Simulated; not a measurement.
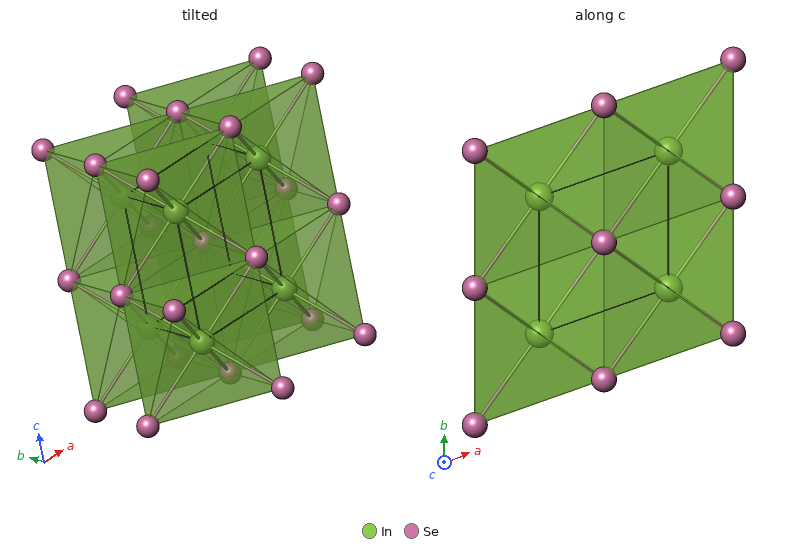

Polyhedral drawing of the structure, looking slightly off an axis and along the c axis. One simulation cell is framed, with atoms on its boundary repeated. Some atoms of the next cells are drawn as well.

The program read this input:
```yaml
crystal:
  lattice:
    - [0.0, 2.9627342722, 2.9627342722]
    - [2.9627342722, 0.0, 2.9627342722]
    - [2.9627342722, 2.9627342722, 0.0]
  atoms:
    - { symbol: In, position: [0.0, 0.0, 0.0] }
    - { symbol: Se, position: [0.5, 0.5, 0.5] }
basis:
  ecutwfc: 500
kpoints:
  mp_grid: { grid: [16, 16, 16] }
  band_path:
    path:
      - [[0.0, 0.0, 0.0], [0.5, 0.0, 0.5], [0.625, 0.25, 0.625]]
      - [[0.375, 0.375, 0.75], [0.0, 0.0, 0.0], [0.5, 0.5, 0.5], [0.5, 0.25, 0.75], [0.5, 0.0, 0.5]]
    npoints: 14
hamiltonian:
  xc: r2scan
scf:
  occupations: { method: gaussian, width: 0.1 }
  n_extra_bands: 6
output:
  forces: true
  stress: true
  eigenvalues: true
  populations: true
  dos: { projected: true, de: 0.02, nscf_kmesh: { grid: [20, 20, 20] } }
  bader: true
  write_density: true
  write_potential: true
  elf: true
  volumetric_format: npy
```
Run as:
```sh
dft run input.yaml --threads 1 --pin off --max-ram 2560MiB --backend cpu --events-out ev --progress --plain --runs-dir out
```

Calculation details: DFT r2SCAN, scalar-relativistic, plane waves, PAW; a kinetic-energy cutoff of 500 eV, 16×16×16 k-points, Gaussian smearing of 0.1 eV, no spin polarisation.

> Metal or not?

No gap: in this calculation bands cross the Fermi level.

> Which way would the volume go on relaxing?

The computed pressure is -1.7 GPa (stretched: it would shrink).

The structure was taken from a structure type filled with these elements by a generator (whether the compound takes this form wasn't checked). Earlier steps of the study, as a rule a relaxation of our own, may have changed the cell and positions, so they can lie some per cent off the listed ones. A calculation with the program used it as input.

The r2SCAN single point behind this (2 atoms in its input) took 84 s of wall time on one thread of Intel Xeon Platinum 8259CL (Skylake/Cascade Lake), with a peak memory of 0.66 GiB. The host was shared, so the time is rough. The program was a development build.
